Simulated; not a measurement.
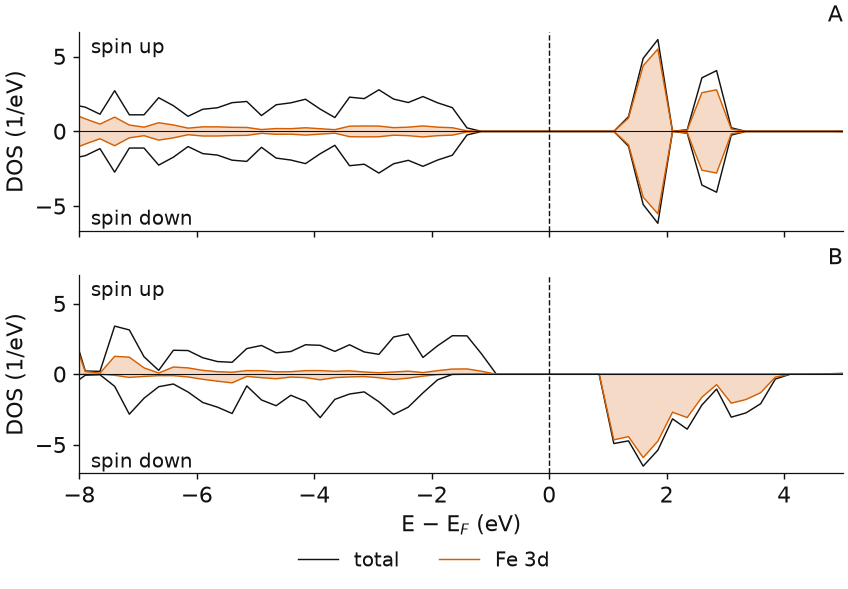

Spin-resolved densities of states of FeHO₂, space group Pmn2_1, 8 atoms in the cell, a structure borrowed from another compound, in two magnetic states on the same cell (spin down negative; each from its own Fermi level). Level of theory: DFT with r2SCAN, PAW plane waves, Ueff = 3.75 eV on Fe d, spin-polarised, 4×4×6 k mesh, 500 eV cutoff, Fermi-Dirac smearing of 0.016 eV.

Q: Which panel is which state: antiferromagnetic and ferromagnetic?

A: A is antiferromagnetic (net moment 0.0 μB, local moments 9.0 μB in all, gap 2.47 eV); B is ferromagnetic (net moment 10.0 μB, local moments 10.0 μB in all, gap 1.94 eV). Unequal spin channels mark a net moment; equal ones mean that moments cancel or are absent.

Q: Which of these states is lowest in energy?

A: The antiferromagnetic one; the ferromagnetic state lies 48 meV an atom higher. Other orders weren't compared here.

The structure was built from a prototype or by substitution, so it need not be a known phase.

Of two timed runs behind this (inputs of 8 atoms), the shorter took 2 min of wall time and the longer 2.8 min, on one thread (processor not recorded). The program was a development build.
